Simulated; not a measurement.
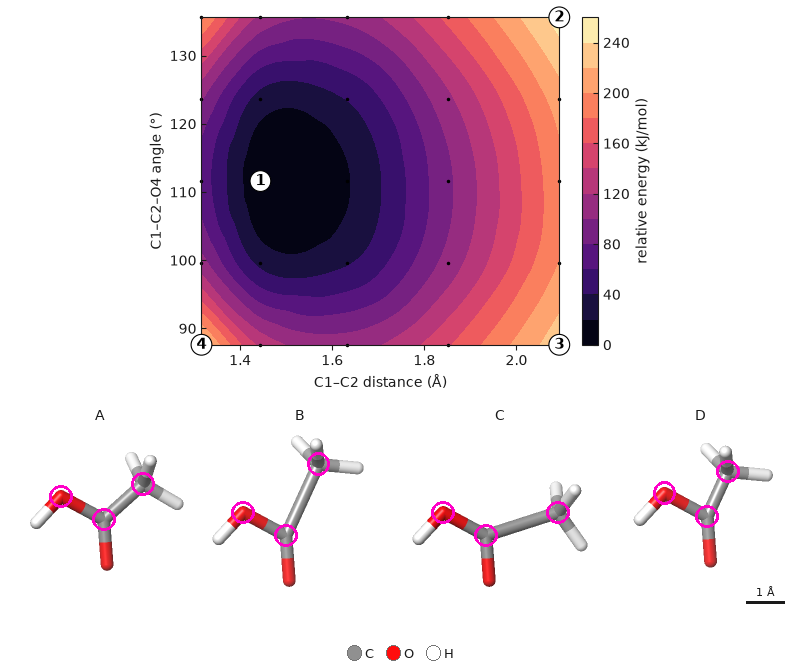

Energy scan for C2H4O2, in which the C–C bond length and one C–C–O angle are varied on a grid, with the rest of the molecule carried along rigidly. The map is interpolated between the computed points (dots). The frames are shuffled; each belongs to one numbered point. Style: stick. Shown onto the plane of the angle, with a slight tilt. The ringed atoms are those of the scanned coordinates.

Computed with an electronic-structure code: CCSD(T), basis def2-TZVPP, on geometries moved rigidly from the minimum at PBE0-D4/def2-TZVP. Coupled cluster with a frozen core. Energies are counted from the PBE0-D4/def2-TZVP minimum geometry at the same level.

Which frame belongs to which numbered point?

Point 1 is frame A, at (1.444, 111.6) and 5.6 kJ/mol; 2 is frame C, at (2.093, 135.6) and 249.2 kJ/mol; 3 is frame B, at (2.093, 87.6) and 232.9 kJ/mol; 4 is frame D, at (1.316, 87.6) and 232.3 kJ/mol. In pairs of (C1–C2 distance (Å); C1–C2–O4 angle (°)): the lowest computed point lies at (1.444, 111.6) (5.6 kJ/mol), the highest at (2.093, 135.6) (249.2 kJ/mol). The valley is tilted: raising the C–C bond length is made harder by raising one C–C–O angle. Over the ranges scanned the energy rises more along the first axis, the C–C bond length. At 5 of the 26 structures the mean-field solution behind CCSD(T) isn't stable (a lower one of broken symmetry exists), so those energies are less reliable.

Run times: 26 timed runs behind this (CCSD(T)/def2-TZVPP; inputs of 8 atoms) took 32 to 61 s of wall time each (median 48 s), on 4 threads (processor not recorded). The program was a development build.
